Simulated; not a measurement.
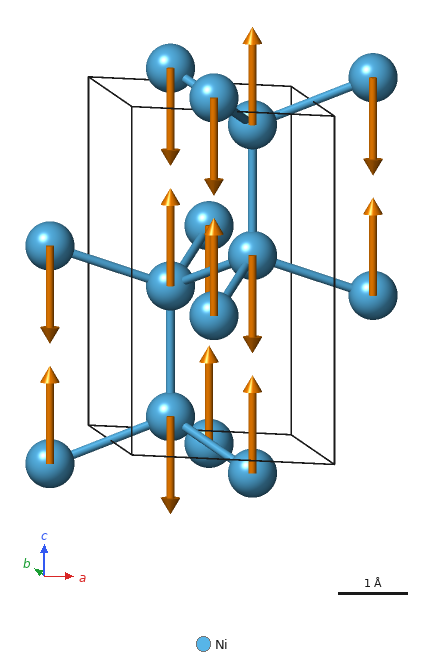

This is a relaxation of a crystal of Ni (built on the lonsdaleite_194 type) (coarse preliminary run). The starting structure is drawn; orange arrows show the displacements (the part carried along by the change of the cell is left out), 5 times their true length.

A ball-and-stick model of the cell of the calculation, seen slightly off an axis.

Case: lonsdaleite type (P6_3/mmc, No. 194).

These are results of DFT PBE, scalar-relativistic, plane waves, PAW, not measurements. Settings: plane-wave cutoff 420 eV; k-point mesh 6 × 6 × 4; occupations gaussian; smearing width 0.1 eV; collinear spin; cell and atoms relaxed; force threshold 0.04 eV/Å; at most 70 steps.

### What happened in the run?

The energy falls by 1572 meV per atom in 13 accepted moves (15 points after the start). The largest force component goes from 0.25 to under 0.0001 eV/Å. Pressure: 109.58 GPa at the start and 0.00 GPa at the end. The SCF was repeated twice at an unchanged geometry on a basis and grid sized afresh for the cell, which shifted the energy by 115 meV per atom at most. The largest moves relative to the cell, 0.29 Å, are those of Ni atoms. The volume changes by +41.5 %, with a = b 3.113 → 3.903 Å (+25.4 %), c 5.137 → 4.625 Å (−10.0 %). Among the contacts that change: Ni–Ni 3.211 → 2.312 Å, Ni–Ni 1.926 → 2.312 Å, Ni–Ni 1.909 → 2.253 Å. New near contacts form: Ni–Ni (3.21 → 2.31 Å). Bond angles that change, for instance: Ni–Ni–Ni 109.7° → 90.0°, Ni–Ni–Ni 109.3° → 120.0°. The space group (tolerance 0.01 Å) goes from P6_3/mmc (No. 194) to P6/mmm (No. 191). The run took of the order of 80 core-seconds on a shared host.
